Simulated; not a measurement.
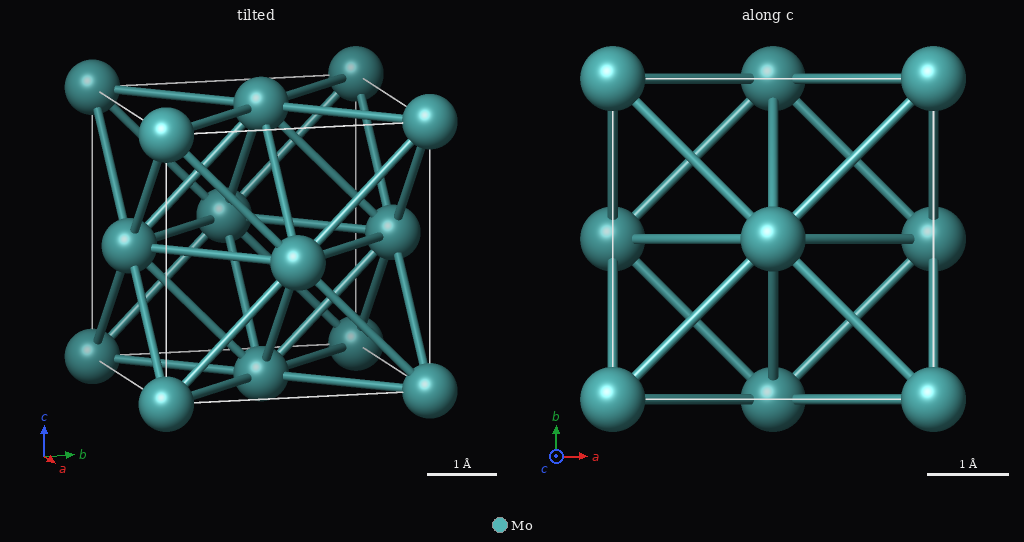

The image is a ball-and-stick drawing of a crystal, viewed slightly off an axis and along the c axis. The outline marks the conventional unit cell.

Mo, face-centred cubic (Cu type), space group Fm-3m (No. 225), a = 4.003 Å, b = 4.003 Å, c = 4.003 Å, α = 90.00°, β = 90.00°, γ = 90.00°. Its origin is a structure type filled with this element by a generator (whether the element takes this form wasn't checked). Earlier steps of the study may have refined or changed the cell and positions. The program was used for an electronic-structure calculation on it.

This one geometry was computed with an electronic-structure code (DFT, plane waves, PAW) at three levels of theory: PBE with spin-orbit coupling, r2SCAN and PBE.

Q: Which level gives the highest pressure at this volume, and what does that say about its equilibrium volume?

A: Highest: PBE with spin-orbit coupling (0.0 GPa) and PBE (0.0 GPa), which points to the largest equilibrium volume. Lowest, with the smallest volume: r2SCAN (-2.9 GPa). Levels within 0.5 GPa of each other can't be told apart.

Q: How does the band gap change with the level of theory?

A: All levels give a metal.

Q: Collect the results in a table.

A:
| level | cutoff (eV) | k-mesh of the run's cell | gap (eV) | pressure (GPa) |
| --- | --- | --- | --- | --- |
| PBE with spin-orbit coupling | 420 | 18×18×18 | metal | 0.0 |
| r2SCAN | 500 | 18×18×18 | metal | -2.9 |
| PBE | 420 | 18×18×18 | metal | 0.0 |

Gaps are taken on the k-mesh, the band path or extra points of each run.

Wall-clock times: r2SCAN single point, 2.9 s on 2 threads; PBE single point with spin-orbit coupling, 3.8 s on 4 threads; PBE single point, 5.4 s on 2 threads. The processor wasn't recorded. This isn't a like-for-like benchmark. The program was a development build.
